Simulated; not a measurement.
## LaC₂: band-structure calculation (part 2 of 2)

LaC₂ (slab, 12 atoms in the cell); DFT PBE, scalar-relativistic, plane waves, PAW, no spin polarisation; cutoff 420 eV, 9×9×1 k-mesh, Gaussian smearing of 0.1 eV. It belongs to a series of runs on one base structure; here: bands of the relaxed slab.

Geometry of the input (Å; fractional positions):
```
3.9508  0.0000  0.0000
0.0000  3.9508  0.0000
0.0000  0.0000  26.1590
C  0.0000  0.0000  0.2881
La 0.5000  0.5000  0.3155
C  0.0000  0.0000  0.3374
C  0.5000  0.5000  0.4113
La 0.0000  0.0000  0.4376
C  0.5000  0.5000  0.4609
C  0.0000  0.0000  0.5391
La 0.5000  0.5000  0.5624
C  0.0000  0.0000  0.5887
C  0.5000  0.5000  0.6626
La 0.0000  0.0000  0.6845
C  0.5000  0.5000  0.7119
```

### Output, continued
```
  k-point 0: bands = ["-29.6667", "-29.6666", "-29.1775", "-29.1466", "-13.5872", "-13.5839", "-13.2215", "-13.2215", "-13.2206", "-13.2206", "-13.1156", "-12.8435", "-12.8435", "-12.7819", "-12.7648", "-12.7648", "-11.3863", "-11.3229", "-11.2447", "-11.2393", "-2.8051", "-2.7854", "-2.2649", "-1.9992", "-0.7681", "-0.1126", "-0.1126", "-0.0958", "-0.0958", "0.0074", "0.0074", "0.0531", "0.0531", "0.3620", "0.7740", "0.9596", "2.6482", "2.8321", "3.2834", "3.3834", "3.3834", "3.7264", "4.1483", "4.1483", "4.8829", "4.9436", "5.0166", "5.0166", "5.0337", "5.0340", "5.0938", "5.0938", "5.1276", "5.1276", "5.3375", "5.3375", "5.3969", "5.4881", "5.4881", "5.4924", "5.4924", "5.5603", "5.5801", "5.6143", "5.6217", "5.7055", "5.7898", "5.8683", "5.8683", "5.9502", "5.9502", "6.1220", "6.1220", "6.3179", "6.3676", "6.3676", "6.4786", "6.5663", "6.5891", "6.9323", "6.9526", "7.0667", "7.0667", "7.2062", "7.4633", "7.7471", "7.9987", "8.4023"]
  k-point 1: bands = ["-29.6617", "-29.6617", "-29.1716", "-29.1425", "-13.5989", "-13.5833", "-13.4262", "-13.4086", "-13.2087", "-13.2079", "-13.1390", "-13.0312", "-12.8873", "-12.8289", "-12.7546", "-12.7371", "-11.1780", "-11.1436", "-11.0675", "-11.0661", "-2.8329", "-2.8159", "-2.2864", "-2.0375", "-0.7970", "-0.3669", "-0.3488", "-0.3021", "-0.2651", "-0.2531", "-0.1629", "-0.1244", "-0.1148", "0.4626", "0.7932", "1.0211", "2.9348", "3.0990", "3.3072", "3.4530", "3.5507", "3.9055", "4.1140", "4.1819", "4.8394", "4.9356", "4.9807", "4.9986", "5.0239", "5.0473", "5.1230", "5.1307", "5.1739", "5.1787", "5.3003", "5.3924", "5.3956", "5.3988", "5.4620", "5.4946", "5.5221", "5.5553", "5.5994", "5.6027", "5.7255", "5.7288", "5.8308", "5.8342", "5.8812", "5.9438", "5.9663", "6.0085", "6.2962", "6.3090", "6.3690", "6.5156", "6.7043", "6.9723", "7.0851", "7.1258", "7.1386", "7.1406", "7.4299", "7.6086", "7.6093", "7.9643", "8.3133", "8.3692"]
  k-point 2: bands = ["-29.6492", "-29.6492", "-29.1562", "-29.1323", "-13.7864", "-13.7770", "-13.6947", "-13.6355", "-13.3506", "-13.2668", "-13.1759", "-13.1754", "-12.9225", "-12.7907", "-12.7292", "-12.7282", "-10.7904", "-10.7840", "-10.7043", "-10.6995", "-2.9093", "-2.8994", "-2.3437", "-2.1416", "-1.0186", "-0.8792", "-0.8707", "-0.8521", "-0.6212", "-0.6177", "-0.5498", "-0.5253", "-0.2668", "0.5362", "0.7960", "1.0886", "3.2779", "3.6550", "3.6602", "3.7108", "3.9757", "4.1179", "4.2802", "4.5469", "4.7209", "4.8283", "4.8954", "4.9696", "5.0535", "5.0668", "5.1726", "5.1993", "5.2042", "5.2309", "5.2896", "5.2900", "5.3688", "5.4816", "5.5292", "5.5622", "5.6120", "5.6231", "5.6593", "5.6751", "5.7625", "5.7641", "5.8168", "5.8302", "5.8482", "5.9838", "6.0430", "6.0808", "6.3717", "6.5608", "6.5638", "6.7440", "7.3023", "7.3705", "7.4348", "7.6315", "7.6750", "7.9727", "8.0055", "8.0563", "8.0913", "8.2044", "8.3905", "8.5200"]
  k-point 14: bands = ["-29.5883", "-29.5883", "-29.0818", "-29.0809", "-13.7283", "-13.7276", "-13.6837", "-13.6801", "-13.4695", "-13.4341", "-13.3276", "-13.3091", "-13.2279", "-13.2059", "-12.8622", "-12.8525", "-11.2859", "-11.2776", "-11.1830", "-11.1810", "-2.6227", "-2.6195", "-1.9805", "-1.9604", "-0.4348", "-0.4175", "-0.3160", "-0.3079", "-0.2265", "-0.1045", "-0.0963", "0.0614", "0.2055", "0.2755", "1.0649", "1.0755", "1.4399", "1.5546", "2.4446", "2.5187", "3.7705", "3.8328", "4.6990", "4.7186", "4.9954", "5.0080", "5.0102", "5.0242", "5.1252", "5.1382", "5.1561", "5.1746", "5.2149", "5.2169", "5.2706", "5.2834", "5.4620", "5.4803", "5.4933", "5.5079", "5.6692", "5.7267", "5.7388", "5.7571", "5.8886", "5.9090", "5.9185", "5.9478", "5.9493", "6.0191", "6.0628", "6.1224", "7.3422", "7.4179", "7.7131", "7.7319", "8.3265", "8.4100", "8.5380", "8.5442", "8.8288", "8.8886", "9.4182", "9.6295", "9.7600", "9.8145", "9.9548", "10.1306"]
--- Löwdin populations: 12 sites ---
  site symbol       q [e]
     0      C      4.3637
     1     La     10.2594
     2      C      4.3001
     3      C      4.2883
     4     La     10.3398
     5      C      4.3233
     6      C      4.3233
     7     La     10.3398
     8      C      4.2883
     9      C      4.3001
    10     La     10.2594
    11      C      4.3637
  spilling = 0.003300 (of n_electrons = 76.000000)
--- Occupation matrices: 4 shells (Löwdin-built; ε = 2.00e-2, provisional) ---
  La1 f_4F: site group C4v (4mm)
  La1 f_4F -      Tr n = 0.1007  λ = 0.008 0.008 0.010 0.014 0.018 0.018 0.025  [7× z3 0.14 E(0.57)]
  La4 f_4F: site group C4v (4mm)
  La4 f_4F -      Tr n = 0.1143  λ = 0.009 0.009 0.011 0.012 0.017 0.017 0.040  [6× xz2 0.17 E(0.67) | z3 1.00 A1(1.00)]
  La7 f_4F: site group C4v (4mm)
  La7 f_4F -      Tr n = 0.1143  λ = 0.009 0.009 0.011 0.012 0.017 0.017 0.040  [6× xz2 0.17 E(0.67) | z3 1.00 A1(1.00)]
  La10 f_4F: site group C4v (4mm)
  La10 f_4F -      Tr n = 0.1007  λ = 0.008 0.008 0.010 0.014 0.018 0.018 0.025  [7× z3 0.14 E(0.57)]
  Tr n, λ and their labels are of the run-group-symmetrised matrices; stabiliser: 32 of 32 elements of G0×{1,Θ} (closed), max defect 1.1e-6 at τ = 4.2e-3
```

### File populations.tsv
```
# site	symbol	l	j	q
# orbitals = lowdin
# n_electrons = 76.000000
# spilling = 0.003300
# projection_atom_La: [Kr 4d10] 4f0 5s2 5p6 5d1 6s2
0	C	0_2S	-	1.307751
0	C	1_2P	-	3.055915
1	La	0_5S	-	1.950280
1	La	0_6S	-	0.382014
1	La	1_5P	-	5.950809
1	La	2_5D	-	1.774942
1	La	3_4F	-	0.201382
2	C	0_2S	-	1.220659
2	C	1_2P	-	3.079397
3	C	0_2S	-	1.203028
3	C	1_2P	-	3.085241
4	La	0_5S	-	1.937336
4	La	0_6S	-	0.361959
4	La	1_5P	-	5.959676
4	La	2_5D	-	1.852244
4	La	3_4F	-	0.228631
5	C	0_2S	-	1.227468
5	C	1_2P	-	3.095856
6	C	0_2S	-	1.227469
6	C	1_2P	-	3.095854
7	La	0_5S	-	1.937336
7	La	0_6S	-	0.361959
7	La	1_5P	-	5.959677
7	La	2_5D	-	1.852244
7	La	3_4F	-	0.228630
8	C	0_2S	-	1.203028
8	C	1_2P	-	3.085244
9	C	0_2S	-	1.220660
9	C	1_2P	-	3.079407
10	La	0_5S	-	1.950280
10	La	0_6S	-	0.382014
10	La	1_5P	-	5.950810
10	La	2_5D	-	1.774939
10	La	3_4F	-	0.201381
11	C	0_2S	-	1.307752
11	C	1_2P	-	3.055906
```

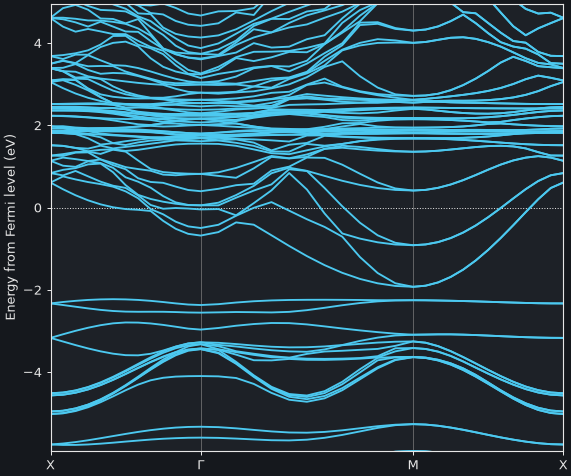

**Figure 1.** Band structure along X–Γ–M–X, with energies from the Fermi level. Bands cross the Fermi level: a metal at this level of theory.

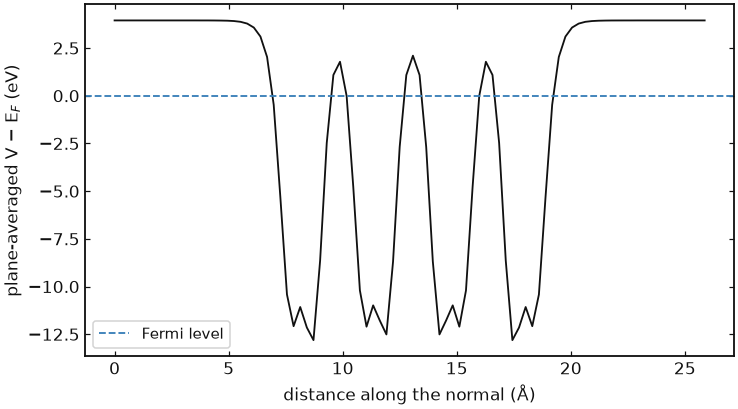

**Figure 2.** Plane average of the electrostatic potential energy of an electron across the cell, from the Fermi level. The vacuum level lies 3.94 eV above the Fermi level.

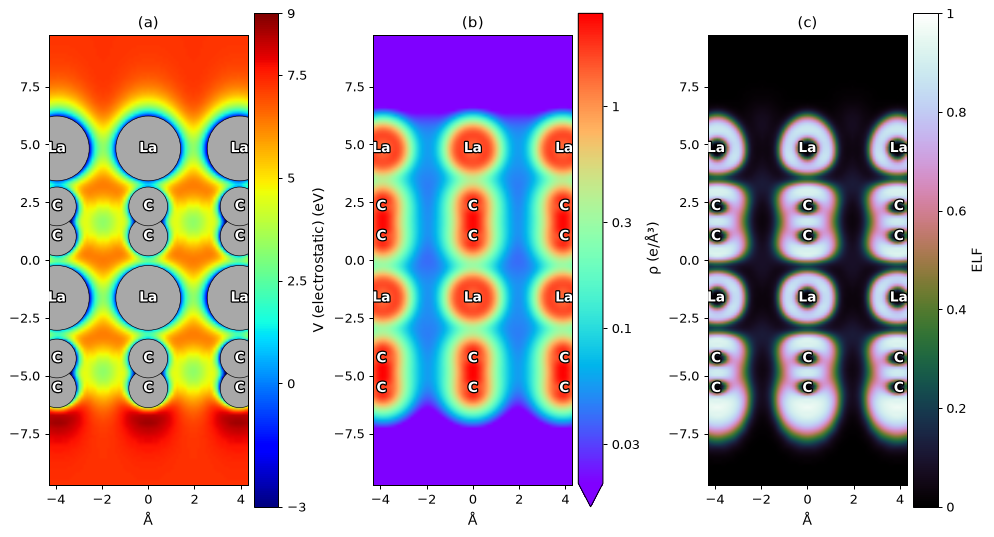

**Figure 3.** (a) electrostatic potential energy of an electron; (b) valence electron density; (c) ELF on the (010) plane of the calculation cell, a cut from vacuum to vacuum. Grey discs, where drawn, cover atomic cores. The section cuts through C and La sites. C–C (1.29 Å): ρ is about 2.6 e/Å³ halfway, a local maximum along the line; the ELF peaks at about 0.90 between the atoms (inside overlapping PAW spheres, so only a guide); a multiple bond by its length, whose ELF region spreads away from the axis. La–C (2.51 Å): the density is about 0.44 e/Å³ at the midpoint; the ELF peaks at about 0.90 in the valence shell of C, 0.8 Å from its nucleus, and drops to about 0.30 between the two atoms (a polar contact without a shared pair, in a metal). La–C (2.62 Å): the density is about 0.34 e/Å³ at the midpoint; the ELF peaks at about 0.95 in the valence shell of C, 0.8 Å from its nucleus, and drops to about 0.20 between the two atoms (no shared pair; the contact is polar). The density dies away to nearly zero in the vacuum. The strong features right at La lie inside the PAW spheres (semicore, d or f shells) and say nothing about bonding. The fields are those of the smooth PAW valence density.

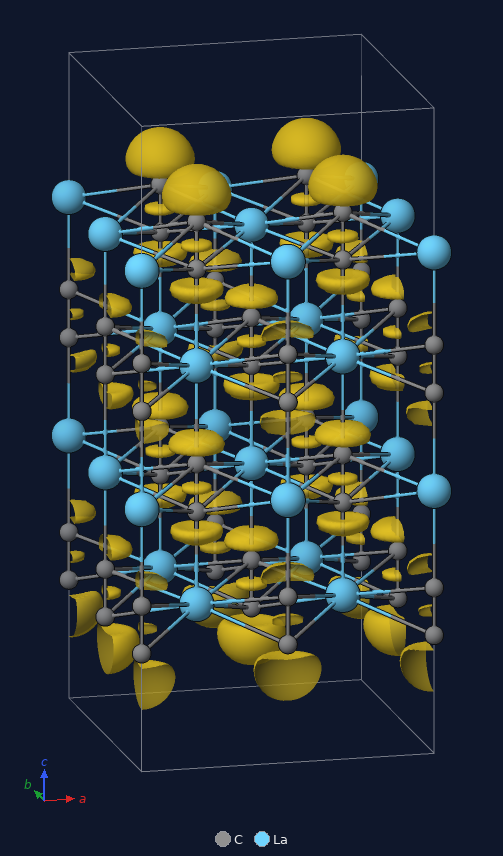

**Figure 4.** Isosurface of the ELF at 0.85 (yellow), seen slightly off an axis. Core shells and regions of very low density are left out. Sticks mark near contacts. Counts are for one cell; the picture repeats the cell along the surface. Profiles from the grid: C–C (1.29 Å): the ELF peaks at about 0.90 between the atoms (inside overlapping PAW spheres, so only a guide) (a multiple bond by its length, whose ELF region spreads away from the axis). La–C (2.51 Å): the ELF peaks at about 0.90 in the valence shell of C, 0.8 Å from its nucleus, and drops to about 0.30 between the two atoms; no shared pair; the contact is polar.

Run time: the PBE single point behind this (12 atoms in its input) took 2.1 min of wall time on 2 threads of Arm Neoverse V2, with a peak memory of 1.3 GiB. Launch command: `dft run input.yaml --threads 2 --pin off --max-ram 5632MiB --backend cpu --events-out ev --progress --plain --runs-dir out`. The host was shared, so the time is rough. The program was a development build.
